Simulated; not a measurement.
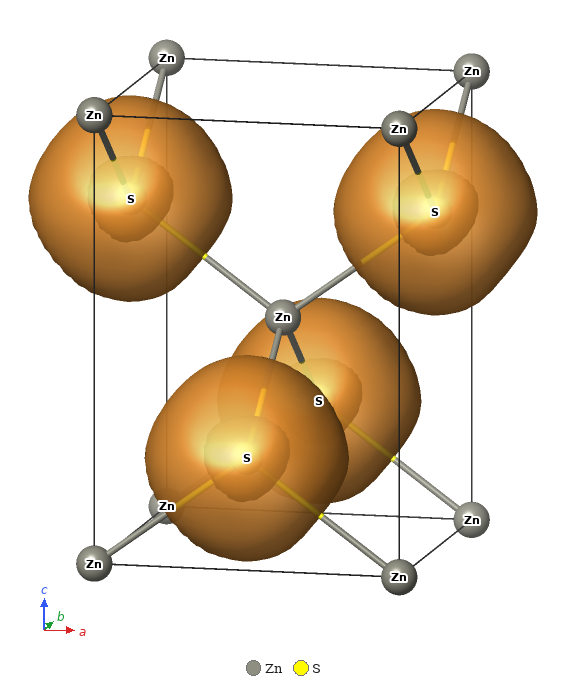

Figure 1: ZnS. Isosurface of the electron localisation function at 0.65 (orange), seen slightly off an axis. Only the valence region is drawn (cores and ρ < 0.01 e/Å³ removed). Sticks mark near contacts.

Space group I-4m2; started from the zincblende prototype, which need not be the ambient phase; changed on purpose from its base cell (uniaxial z strain +3.0%).

Level of theory: DFT, PBE, plane waves, PAW.

In a PAW calculation such maps are meaningful between the atoms, not at the nuclei.

```
Zn S
1.0
     2.69409    2.69409    0.00000
    -2.69409    2.69409    0.00000
     0.00000    0.00000    5.54982
Zn S
2 2
Direct
  0.00000 0.00000 0.00000
  0.50000 0.50000 0.50000
  0.50000 0.00000 0.25000
  0.00000 0.50000 0.75000
```

Describe the localisation domains.

Answer. At this value the surface marks out two regions wrapped around S (the valence shell of each), counted in one cell of 4 atoms. Regions shared between cells count once. Profiles from the grid: Zn–S (2.36 Å): the ELF peaks at about 0.90 in the valence shell of S, 0.8 Å from its nucleus, and is about 0.55 at the midpoint.

Time and hardware: the PBE single point behind this (2 atoms in its input) took 1.6 s on 2 threads of AMD EPYC 7R13 (Zen 3), with a peak memory of 0.46 GiB. The command was `dft run input.yaml --threads 2 --pin off --max-ram 18432MiB --backend cpu --events-out ev --progress --plain --runs-dir out`. The host was shared, so the time is rough. The program was a development build.
